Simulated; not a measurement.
# Density-of-states calculation of GdCo2B2 (part 2 of 2)

Continued. System: GdCo2B2 (5 atoms in the cell). Method: DFT PBE, spin-orbit coupling, plane waves, PAW; cutoff 420 eV, 12×12×12 k-mesh, Gaussian smearing of 0.05 eV.

Geometry of the input (Å; fractional positions):
```
-1.7777  1.7777  4.7929
1.7777  -1.7777  4.7929
1.7777  1.7777  -4.7929
Gd 0.0000  0.0000  0.0000
Co 0.7500  0.2500  0.5000
Co 0.2500  0.7500  0.5000
B  0.3446  0.3446  0.0000
B  0.6554  0.6554  0.0000
```

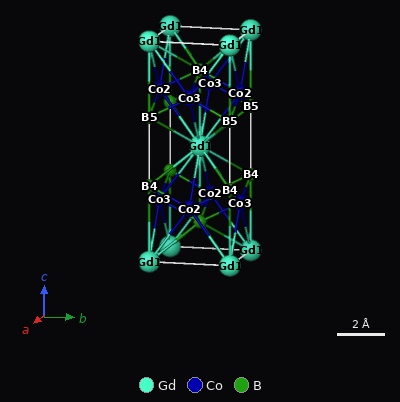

The input geometry (ball-and-stick view of the cell 2 times as large as that of the calculation, set on its symmetry axes, seen slightly off an axis; atoms are numbered from 1 in the order of the input).

The program's output, continued
```
  k-point 162: bands = ["-79.3857", "-79.3525", "-79.3521", "-79.3189", "-43.9432", "-43.9393", "-43.8522", "-43.8508", "-42.2129", "-42.1906", "-42.0609", "-42.0385", "-41.9827", "-41.9636", "-41.9480", "-41.9318", "-28.8215", "-25.7874", "-8.7261", "-8.0632", "-4.8682", "-3.9730", "-3.5395", "-2.7104", "6.2166", "6.3322", "7.9439", "8.0296", "10.4498", "10.5581", "11.2960", "11.4361", "11.5278", "11.5914", "11.8065", "11.8549", "11.9057", "11.9301", "11.9353", "11.9409", "11.9680", "12.3588", "12.4348", "12.7329", "12.9623", "13.5571", "13.6216", "13.6488", "13.7258", "13.7387", "13.7732", "15.1027", "15.1239", "15.7743", "15.8331", "15.9169", "15.9328", "16.0819", "16.1313", "16.5638", "16.5836", "16.5847", "16.8263", "16.8929", "16.9559", "17.0420", "17.0941", "17.3497", "17.3699", "17.3930"]
Bands: 72, of which v1, the nominal top of the filled ones, is band 58 counted from 1 (57 counted from 0)
Projection manifold: j_resolved (fully-relativistic pseudo-atomic orbitals)
Initial density: handed on by an earlier stage of this run
Starting moments: Σ|m| = 10 μB on 3 of 5 sites; this step starts from the density that it was given
iter 1 solved again at ethr=1.33e-7 eV; its pass at ethr=3.10e-3 eV (dr2=7.73e-5 eV) is discarded
SCF iter   1: F=—  HF=-19909.728993 eV  |F-HF|=—  |Δ(HF+E_count)|=         —  Δρ=2.39e-6  dr2=4.04e-9  dr2_m=1.02e-10  ethr=1.33e-7  |M|=6.95e0 ∫|m|=7.14e0 μB  |m|>n=0.0e0 m-floor=0.0e0 τ_xc=4.4e-4 mc-row=0.0e0  β_m=0.30  ⟨swp⟩=3.9  Hψ=90499  notcnv=0
eigensolver tolerance schedule: the retry pair's looser diagonalisation over-reported the residual by 19151.89 of it (diagonalisation noise at 4.66 of the residual, at the tolerance the schedule requests for it); recorded, not acted on — ethr = c·dr2/N_el stays at c = 1.0e-1
preconditioner: auto → Kerker (q_TF=auto, 2.709 Å⁻¹)  [metal: Δε(μ)=0.009 eV  Ē_g=7.380 eV  σ=0.050 eV  W_gap=0.10  n_scr=24 (ndim 8)  ℏωp=30.2 eV  f_vac=0.000  D(μ)=1.72/eV (n_scr^D=10)]
spin=Noncollinear: Kerker preconditioning applied to the charge; magnetization (m_x, m_y, m_z) channels mix plain (no charge-response kernel on spin).
SCF iter   2: F=-19909.728993 eV  HF=-19909.728993 eV  |F-HF|=3.67e-10  |Δ(HF+E_count)|=   6.14e-9  Δρ=1.73e-6  dr2=1.16e-9  dr2_m=1.50e-11  ethr=6.96e-12  |M|=6.95e0 ∫|m|=7.14e0 μB  |m|>n=0.0e0 m-floor=0.0e0 τ_xc=4.4e-4 mc-row=0.0e0  ⟨swp⟩=13.3  Hψ=99251  notcnv=0
SCF 2 converged in 2 iterations: F = -19909.728993 eV  dr2 = 1.16e-9
  Residual-converged pass: ⟨swp⟩=1.0  Hψ=12390  notcnv=0  max |occ|·‖R‖ = 7.1e-9 eV (tolerance 1.0e-8 eV)  dr2=1.16e-9  dr2_m=1.50e-11  dr2_onsite=6.12e-10  max |Δocc| = 4.5e-11
```

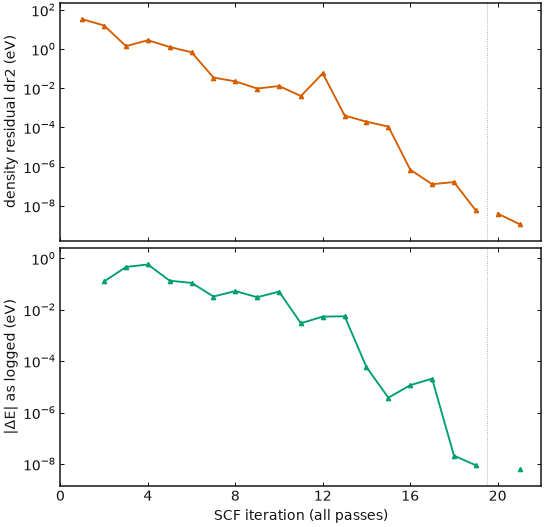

Convergence of the self-consistent field: density residual dr2 and size of the energy change against the SCF iteration. The dotted line parts a first SCF on fewer bands from the closing SCF on all bands, which starts from the first one's density. The passes take 19 and 2 iterations.

```
SCF converged after 21 iterations (19 of them on 70 bands)
Magnetization: |M| = 6.9458 μB,  M = (-0.0000, +0.0000, +6.9458) μB
Absolute magnetization: 7.1355 μB (∫|m|, with the PAW one-centre terms)
  site 0: m = (+0.0000, +0.0000, +6.8993) μB, |m| = 6.8993 μB  (R = 1.21 Å)
  site 1: m = (+0.0000, +0.0000, -0.0275) μB, |m| = 0.0275 μB  (R = 0.82 Å)
  site 2: m = (+0.0000, +0.0000, -0.0275) μB, |m| = 0.0275 μB  (R = 0.82 Å)
  site 3: m = (-0.0000, +0.0000, -0.0122) μB, |m| = 0.0122 μB  (R = 0.82 Å)
  site 4: m = (-0.0000, +0.0000, -0.0122) μB, |m| = 0.0122 μB  (R = 0.82 Å)
Free energy (F): -19909.728993 eV
Harris-Foulkes:  -19909.728993 eV  (|F-HF|=3.67e-10)
Internal energy: -19909.726844 eV  (E = F + TS)
E sigma→0 (E₀):  -19909.727919 eV
Entropy (-TS):   -0.002150 eV (-0.430 meV/atom)
Fermi energy:    15.664519 eV
--- Per-component energies (eV) ---
  E_band       = -498.296602
  E_kinetic    = 1415.052829
  E_local      = -9186.290120  (includes V_loc(G=0)·N_el)
  E_nonlocal   = 1211.951557
  E_hartree    = 3944.216700
  E_xc         = -619.557475
  E_vxc        = -745.162420  (∫ρ·V_xc dr)
  E_paw        = -9643.468591  (= ΣΔE_a)
  E_vpaw       = -1082.279158  (= ΣTr[D̂ρ^β])
  E_aug_tail   = 0.000192  (compensation charges beyond the density's cutoff)
  E_ewald      = -7031.631936
  E_smearing   = -0.002150  (= −TS)
  E_closure    = -0.000000  (closes the sum)
  Σ components = -19909.728993   (vs F -19909.728993, Δ=0.00e0)
--- Forces (eV/Å), atoms counted from 1 ---
  atom   1  Gd     0.00000000     0.00000000    -0.00000000
  atom   2  Co     0.00000000     0.00000000     0.00000000
  atom   3  Co     0.00000000     0.00000000     0.00000000
  atom   4  B      0.00000000    -0.00000000     0.01083722
  atom   5  B      0.00000000    -0.00000000    -0.01083722
  max |Σ_I F_I| component: 2.78e-17 eV/Å
--- Stress (GPa, compression-positive) ---
       -0.059861       0.000000       0.000000
        0.000000      -0.059861       0.000000
       -0.000000       0.000000      -0.155892
  P = ⅓ Tr σ = -0.0919 GPa (-0.919 kbar)
--- Band table (eV; the first three rows and the last of 163) ---
  k-point 0: bands = ["-79.3857", "-79.3525", "-79.3521", "-79.3188", "-43.9432", "-43.9393", "-43.8522", "-43.8508", "-42.2129", "-42.1906", "-42.0609", "-42.0385", "-41.9827", "-41.9636", "-41.9480", "-41.9317", "-28.8226", "-25.7888", "-8.7225", "-8.0443", "-4.8698", "-3.9414", "-3.4608", "-2.7129", "5.2867", "5.3514", "8.9412", "8.9612", "10.5768", "10.7049", "11.2791", "11.4221", "11.4905", "11.6890", "11.7203", "11.8669", "11.8993", "12.2086", "12.2110", "12.3512", "12.3611", "12.4442", "12.4648", "13.0785", "13.1812", "13.6008", "13.6064", "13.6185", "13.6209", "14.4358", "14.7001", "15.0880", "15.1136", "15.1480", "15.1851", "15.2298", "15.3174", "15.3516", "15.3538", "15.3867", "15.9176", "15.9333", "16.0950", "16.4695", "16.7165", "16.8289", "16.9486", "17.0793", "17.0926", "17.0957", "20.3432", "20.3798"]
  k-point 1: bands = ["-79.3845", "-79.3532", "-79.3513", "-79.3200", "-43.9402", "-43.9364", "-43.8552", "-43.8538", "-42.2081", "-42.1858", "-42.0663", "-42.0440", "-41.9822", "-41.9642", "-41.9476", "-41.9324", "-28.8190", "-25.7843", "-8.7397", "-8.0490", "-4.9060", "-3.9612", "-3.4588", "-2.7591", "5.4624", "5.5316", "8.9557", "8.9756", "10.7527", "10.8839", "11.2754", "11.4162", "11.4939", "11.6913", "11.7265", "11.8542", "11.8844", "12.0044", "12.1965", "12.2832", "12.4859", "12.4998", "12.5835", "12.8563", "12.9368", "13.3051", "13.3137", "13.8995", "13.9074", "14.4072", "14.5909", "14.9616", "14.9795", "15.0200", "15.0422", "15.1495", "15.2389", "15.3552", "15.4091", "15.4735", "16.1451", "16.1798", "16.1842", "16.4755", "16.7281", "16.8446", "16.9565", "17.0802", "17.0883", "17.1094", "19.0884", "19.5527"]
  k-point 2: bands = ["-79.3814", "-79.3563", "-79.3482", "-79.3231", "-43.9322", "-43.9285", "-43.8638", "-43.8621", "-42.1950", "-42.1730", "-42.0816", "-42.0599", "-41.9801", "-41.9647", "-41.9460", "-41.9332", "-28.8093", "-25.7718", "-8.7855", "-8.0619", "-5.0005", "-4.0118", "-3.4524", "-2.8779", "5.9638", "6.0419", "9.0007", "9.0210", "11.1076", "11.2528", "11.3014", "11.3950", "11.4943", "11.6734", "11.7273", "11.7644", "11.8146", "11.8349", "12.0464", "12.4922", "12.4932", "12.5454", "12.5998", "12.6933", "12.6987", "12.7209", "12.7537", "14.1788", "14.1850", "14.3088", "14.4353", "14.7056", "14.7207", "14.8000", "14.8020", "15.0364", "15.1248", "15.4220", "15.4895", "15.8248", "16.3558", "16.3835", "16.4083", "16.5290", "16.7532", "16.8838", "16.9698", "17.0524", "17.1046", "17.1350", "17.7765", "18.3519"]
  k-point 162: bands = ["-79.3857", "-79.3525", "-79.3521", "-79.3189", "-43.9432", "-43.9393", "-43.8522", "-43.8509", "-42.2129", "-42.1907", "-42.0609", "-42.0385", "-41.9827", "-41.9637", "-41.9480", "-41.9319", "-28.8214", "-25.7873", "-8.7261", "-8.0632", "-4.8682", "-3.9729", "-3.5395", "-2.7103", "6.2166", "6.3322", "7.9439", "8.0296", "10.4498", "10.5581", "11.2961", "11.4362", "11.5278", "11.5915", "11.8066", "11.8549", "11.9057", "11.9300", "11.9354", "11.9409", "11.9680", "12.3588", "12.4348", "12.7329", "12.9623", "13.5571", "13.6215", "13.6488", "13.7257", "13.7387", "13.7732", "15.1027", "15.1239", "15.7743", "15.8331", "15.9169", "15.9327", "16.0819", "16.1313", "16.5638", "16.5837", "16.5847", "16.8263", "16.8929", "16.9560", "17.0421", "17.0941", "17.3497", "17.3699", "17.3930", "19.2363", "19.3587"]
--- Löwdin populations: 5 sites ---
  site symbol       q [e]
     0     Gd     17.5877
     1     Co     16.3523
     2     Co     16.3523
     3      B      3.7320
     4      B      3.7320
  spilling = 0.004201 (of n_electrons = 58.000000)
--- Occupation matrices: 1 shell (Löwdin-built; ε = 2.00e-2, provisional) ---
  Gd0 f_4F: site group D4h (4/mmm)
  Gd0 f_4F spinor Tr n = 7.1126  λ = 0.010 0.013 0.013 0.016 0.021 0.025 0.026 0.998 0.998 0.998 0.998 0.999 0.999 0.999  [7× z3 0.14 E3/2u(0.57) | 7× x(x2-3y2) 0.14 E3/2u(0.57)]
  Tr n, λ and their labels are of the run-group-symmetrised matrices; stabiliser: 16 of 32 elements of G0×{1,Θ} (closed), max defect 3.7e-15 at τ = 4.2e-3
```

File populations.tsv
```
# site	symbol	l	j	q
# orbitals = lowdin
# n_electrons = 58.000000
# spilling = 0.004201
# projection_atom_Gd: [Kr 4d10] 4f7 5s2 5p6 5d1 6s2
0	Gd	0_5S	0.5	1.959853
0	Gd	0_6S	0.5	0.427557
0	Gd	1_5P	0.5	1.991408
0	Gd	1_5P	1.5	3.973740
0	Gd	2_5D	1.5	0.860874
0	Gd	2_5D	2.5	1.261722
0	Gd	3_4F	2.5	3.374704
0	Gd	3_4F	3.5	3.737892
1	Co	0_3S	0.5	1.956949
1	Co	0_4S	0.5	0.499569
1	Co	1_3P	0.5	1.995659
1	Co	1_3P	1.5	3.990764
1	Co	2_3D	1.5	3.211466
1	Co	2_3D	2.5	4.697920
2	Co	0_3S	0.5	1.956949
2	Co	0_4S	0.5	0.499569
2	Co	1_3P	0.5	1.995659
2	Co	1_3P	1.5	3.990764
2	Co	2_3D	1.5	3.211466
2	Co	2_3D	2.5	4.697920
3	B	0_2S	0.5	1.127428
3	B	1_2P	0.5	0.869504
3	B	1_2P	1.5	1.735037
4	B	0_2S	0.5	1.127428
4	B	1_2P	0.5	0.869504
4	B	1_2P	1.5	1.735037
```

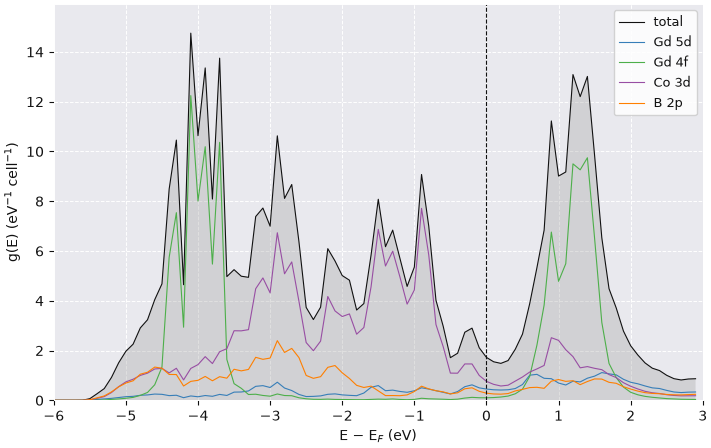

Density of states (projected on Löwdin-orthogonalised atomic shells), with energies from the Fermi level. There are states at the Fermi level: a metal at this level of theory.

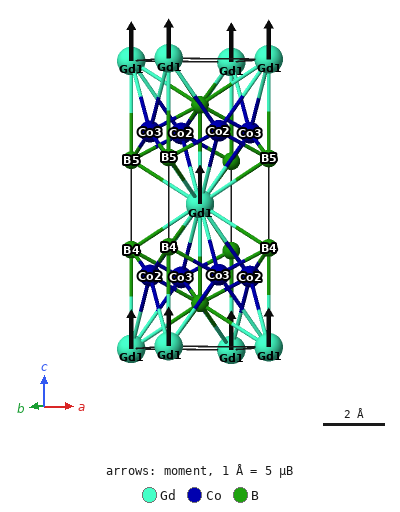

Magnetic moments of the sites as black arrows (ball-and-stick view of the cell 2 times as large as that of the calculation, set on its symmetry axes, seen at an oblique angle; atoms are numbered from 1 in the order of the input); small moments hardly show. Site moments: Gd1 (6.62 μB). They are counted near the atoms and needn't add up to the moment of the cell.

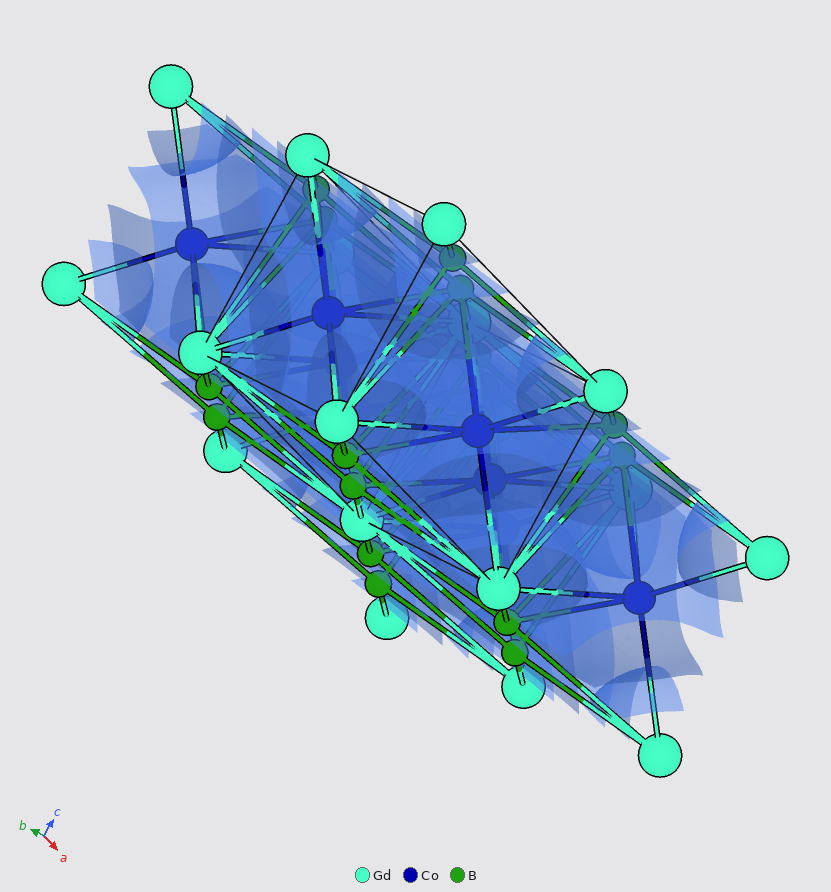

Isosurface of the valence pseudo-density at 0.3 e/Å³ (blue), seen slightly off an axis. Sticks mark near contacts. The outline is the calculation cell. At this value the density is joined into sheets; it holds about 90 % of the electrons treated as valence (semicore included). It is pinched off along the Gd–B (2.92 Å), Gd–Co (2.98 Å) and Gd–B (3.30 Å) contacts. On the grid the lowest density along these lines, outside the cores, is 0.65 e/Å³ (Co–B, 2.00 Å), 0.18 e/Å³ (Gd–B, 2.92 Å), 0.19 e/Å³ (Gd–Co, 2.98 Å) and 0.15 e/Å³ (Gd–B, 3.30 Å). In a PAW calculation such maps are meaningful between the atoms, not at the nuclei.

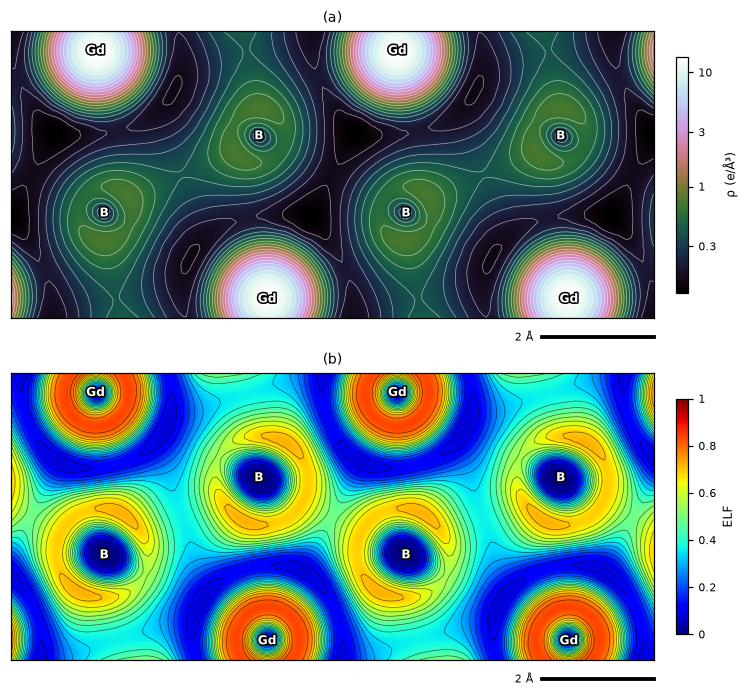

(a) valence electron density; (b) electron localisation function on the (11̄0) plane of the calculation cell. Gd–B (2.92 Å): the density is about 0.19 e/Å³ at the midpoint; the ELF peaks at about 0.70 in the valence shell of B, 0.8 Å from its nucleus, and drops to about 0.10 between the two atoms (a polar contact without a shared pair, in a metal). Gd–B (3.30 Å): ρ at the midpoint is about 0.15 e/Å³; the ELF is about 0.15 at the midpoint (a polar contact without a shared pair, in a metal). Away from the nuclei the density in this plane falls to 0.12 e/Å³ at its lowest. The strong features right at Gd lie inside the PAW spheres (semicore, d or f shells) and say nothing about bonding.

Summary

- outcome: converged
- space group (tolerance 0.01 Å): I4/mmm (139)
- electrons treated: 58
- free energy: −19909.7290 eV
- Fermi energy: 15.665 eV
- gap on the k-point mesh: none (metallic)
- net moment of the cell: 6.95 μB
- integrated absolute moment: 7.14 μB
- pressure: −0.09 GPa
- largest force (length of the vector): 0.011 eV/Å
- hardware: 4 threads of Arm Neoverse V2, 24 GiB of memory available, shared host
- wall time: 3 min (CPU time 12 min)
- peak memory: 1.7 GiB

Notes

The program warns: the SCF threshold is looser than advised for the printed stress.
